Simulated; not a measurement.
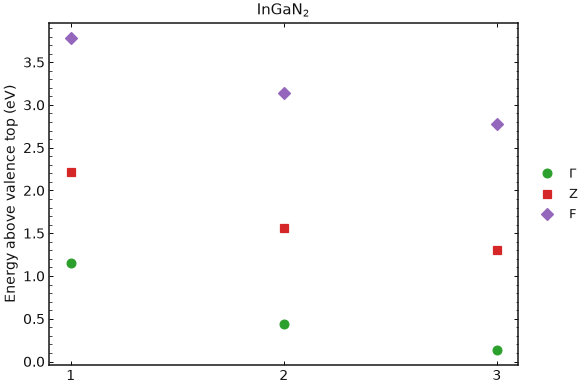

Lowest conduction level at each named k point, counted from the valence-band top at Γ, by several methods on one cell of InGaN₂ (ordered alloy on zincblende lattice), space group R3m (No. 160), 8 atoms in the primitive cell, relaxed with r2SCAN; a = 3.353 Å, c = 33.166 Å (hexagonal axes). All runs are without spin-orbit coupling and carry no moments. In reduced coordinates of the cell that was run, Z is (0.5, 0.5, 0.5) and F is (0.5, 0.5, 0). The cell is at 5 GPa in PBE.

Which column is which method? They are HSE06, PBE and r2SCAN.

1 is HSE06; 2 is r2SCAN; 3 is PBE.

```
method  program  Γ (eV)  Z (eV)  F (eV)
   PBE  unnamed    0.14    1.30    2.78
r2SCAN  unnamed    0.44    1.56    3.14
 HSE06  unnamed    1.15    2.22    3.78
```

Does HSE06 shift these levels rigidly from PBE?

The shifts are +1.01 eV at Γ, +0.92 eV at Z and +1.00 eV at F, and at points that aren't plotted +1.05 eV (L), +1.11 eV (B) and +1.11 eV (Q): over the named points that both runs hold, a spread of 0.19 eV on a mean of 1.03 eV, so one shift describes them only roughly.

Settings. PBE: built-in PAW set, 8×8×8 k mesh, 420 eV cutoff, Fermi-Dirac smearing of 0.02 eV. r2SCAN: built-in PAW set, 8×8×8 k mesh, 500 eV cutoff, Fermi-Dirac smearing of 0.02 eV. HSE06: built-in PAW set, 6×6×6 k mesh, 420 eV cutoff, Fermi-Dirac smearing of 0.02 eV.

The cell was built by a generator and needn't be a form met in nature. LDA, GGA and most meta-GGA functionals understate gaps. r2SCAN and HSE06: the PAW data sets were made with another functional. HSE06: the k mesh is thin for exact exchange. In reduced coordinates of the cell that was run, L is (0.5, 0, 0), B is (0.828, 0.5, 0.172) and Q is (0.664, 0.336, 0).

Wall-clock times with 8 atoms in the input: PBE band structure, 11 s; r2SCAN single point, 24 s; HSE06 single point, 5.5 min. They ran on 4 threads of Arm Neoverse V2. Launch command: `dft run input.yaml --threads 4 --pin off --max-ram 6451MiB --backend cpu --events-out ev --progress --plain --runs-dir out`. The times give a sense of scale, and aren't a controlled comparison. The hosts were shared, and the program was a development build.
